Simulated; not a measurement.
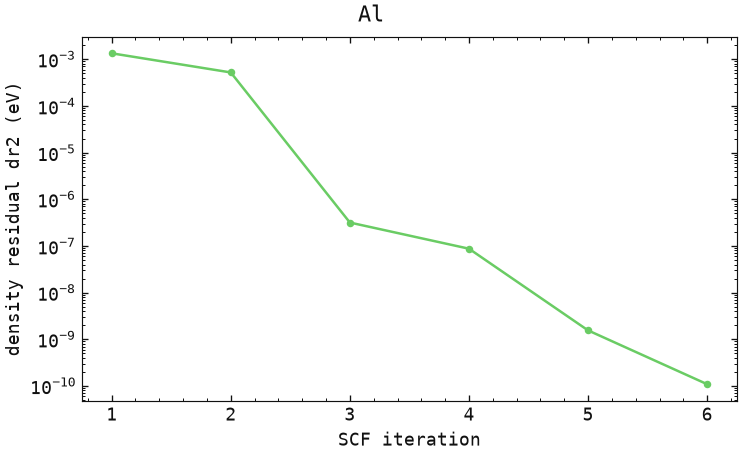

The plot shows the SCF iterations of a calculation: density residual dr2. The starting density is a sum of atomic densities corrected by a trained network.

Al (2 atoms in the cell), run with an electronic-structure code.

```
crystal:
  lattice:
    - [1.4273879225, -2.4723093751, 0.0]
    - [1.4273879225, 2.4723093751, 0.0]
    - [0.0, 0.0, 4.7208780435]
  atoms:
    - { symbol: Al, position: [0.3333330001, 0.6666669999, 0.25] }
    - { symbol: Al, position: [0.6666669999, 0.3333330001, 0.75] }
basis:
  ecutwfc: 420
  ecutrho_ratio: 1
kpoints:
  mp_grid: { grid: [24, 24, 12] }
hamiltonian:
  xc: pbe
scf:
  occupations: { method: fermi_dirac, width: 0.15 }
  max_iter: 50
output:
  forces: true
  eigenvalues: true
  stress: true
```

Command:
```bash
dft run input.yaml --threads 1 --pin off --max-ram 2560MiB --backend cpu --events-out ev --progress --plain --runs-dir out
```

How did this run end?

The run converged; it took 6 iterations. The residual falls at every step. The program put off closing at iteration 5, as it still lacked some of its checks.

Read the residual at the first and at the last step drawn.

It starts near 10⁻³ and ends near 10⁻¹⁰ eV.

Is anything amiss with this input?

The input holds an odd setting (a density cutoff under four times that of the waves). The SCF closed; whether the result suffers isn't judged here.

The run behind this (2 atoms in its input) took 7.9 s of wall time on one thread of Arm Neoverse V1, with a peak memory of 0.41 GiB. The host was shared, so the time is rough. The program was a development build.
